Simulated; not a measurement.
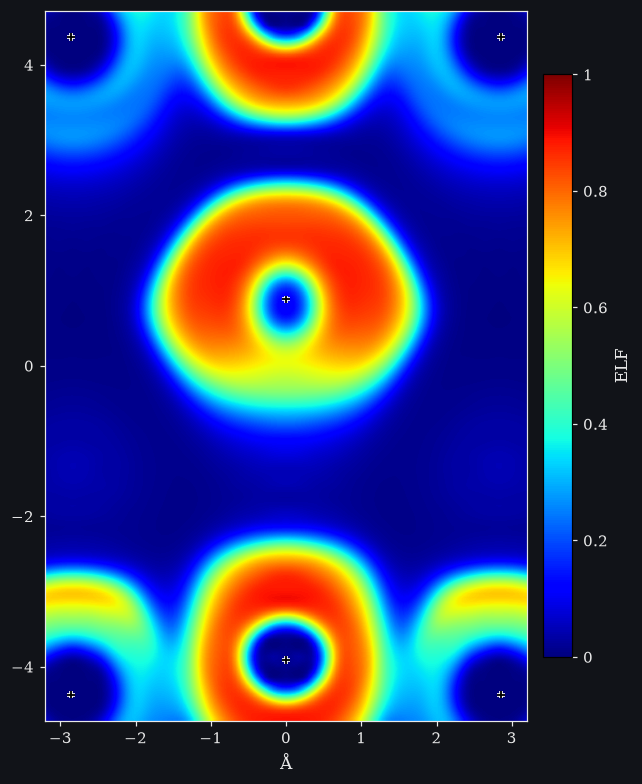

The ELF on a plane through atoms (crosses mark nuclei in the plane).

Method: DFT, r2SCAN+rVV10, plane waves, PAW.

Candidates:
A. WS2, a = 5.56 Å, b = 3.21 Å, c = 12.22 Å, α = 90.00°, β = 98.64°, γ = 90.00°. Space group C2/m; a structure from a database of computed crystals, not necessarily the ambient phase; started from the TiS2-12 prototype, which need not be the ambient phase.
B. SbSeBr, a = 3.76 Å, b = 5.72 Å, c = 8.74 Å, α = 90.00°, β = 90.00°, γ = 90.00°. Space group Pmmn; a structure from a database of computed crystals, not necessarily the ambient phase; started from the AlClO-59 prototype, which need not be the ambient phase.

> Which candidate gave the map?

Candidate B: SbSeBr on the (100) plane of the conventional cell, which holds Sb, Se and Br. Sb–Br (2.90 Å): the ELF is about 0.40 at the midpoint.

Run times: of two timed runs behind this (inputs of 6 atoms), the shorter needed 44 s of wall time and the longer 7.3 min, on 2 threads of Intel Xeon at 2.5 GHz (Skylake/Cascade Lake) or Intel Xeon at 2.7 GHz. The hosts were shared, so the times are rough. The program was a development build.
